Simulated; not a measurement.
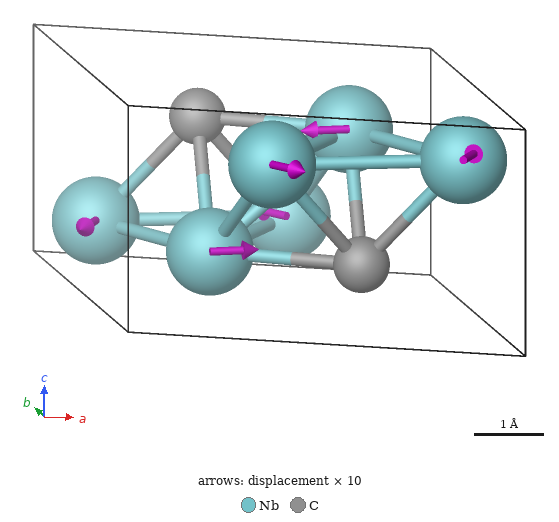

A relaxation of crystalline Nb3C (a generated structure, set up in P6_3/m) (coarse preliminary run). The starting structure is drawn; purple arrows show the displacements (the part carried along by the change of the cell is left out), 10 times their true length.

The picture is a ball-and-stick view of the cell of the calculation, seen slightly off an axis.

Method: DFT PBE, scalar-relativistic, plane waves, PAW.

The input:
```yaml
crystal:
  lattice:
    - [6.09815747, 0.0, 0.0]
    - [-3.04907873, 5.28115928, 0.0]
    - [0.0, 0.0, 3.39843297]
  atoms:
    - { symbol: Nb, position: [0.29710001, 0.3829, 0.25] }
    - { symbol: Nb, position: [0.91420001, 0.29710001, 0.75] }
    - { symbol: Nb, position: [0.6171, 0.91420001, 0.25] }
    - { symbol: Nb, position: [0.70289999, 0.6171, 0.75] }
    - { symbol: Nb, position: [0.08579999, 0.70289999, 0.25] }
    - { symbol: Nb, position: [0.3829, 0.08579999, 0.75] }
    - { symbol: C, position: [0.66666667, 0.33333333, 0.25] }
    - { symbol: C, position: [0.33333333, 0.66666667, 0.75] }
basis:
  ecutwfc: 420
kpoints:
  mp_grid: { grid: [3, 3, 6] }
hamiltonian:
  xc: pbe
scf:
  occupations: { method: gaussian, width: 0.1 }
  lower_state_search: "off"
output:
  forces: true
  stress: true
  eigenvalues: true
relax:
  adjacent_minimum: "off"
  f_tol: 0.04
  max_steps: 70
  cell: { stress_tol: 0.4 }
```

Launched with:
```bash
dft run input.yaml --threads 1 --pin off --max-ram 2560MiB --backend cpu --events-out ev --progress --plain --runs-dir out
```

Atoms of which element are displaced furthest, and by how much?

Niobium: up to 0.074 Å, against 0.000 Å for carbon.

What did the optimiser do to the structure, and how much energy did it gain?

The largest moves relative to the cell, 0.074 Å, are those of Nb1, Nb2, Nb3, Nb4, Nb5 and Nb6. Nb5 goes along [−1 −2 0]. C stays in place. The volume changes by +11.1 %, with a = b 6.098 → 6.551 Å (+7.4 %), c 3.398 → 3.272 Å (−3.7 %). Among the contacts that change: Nb1–Nb3 2.825 → 3.026 Å, Nb1–Nb2 2.719 → 2.850 Å, Nb1–Nb1 3.398 → 3.272 Å, Nb1–C7 2.419 → 2.538 Å. The space group stays P6_3/m (No. 176). After 5 accepted moves (7 points after the start) the energy has fallen by 176 meV per atom. The largest force component goes from 0.88 to 0.0045 eV/Å. The pressure goes from 22.55 to 0.18 GPa. The line search rejected the trial step at point 5 of the run, counted from 0. The SCF was repeated once at an unchanged geometry on a basis and grid sized afresh for the cell, which shifted the energy by 2.3 meV per atom at most.

A run of the PBE cell relaxation behind this (8 atoms in its input) took 40 s of wall time on one thread of Arm Neoverse V1, with a peak memory of 0.39 GiB. The host was shared, and the program was a development build.
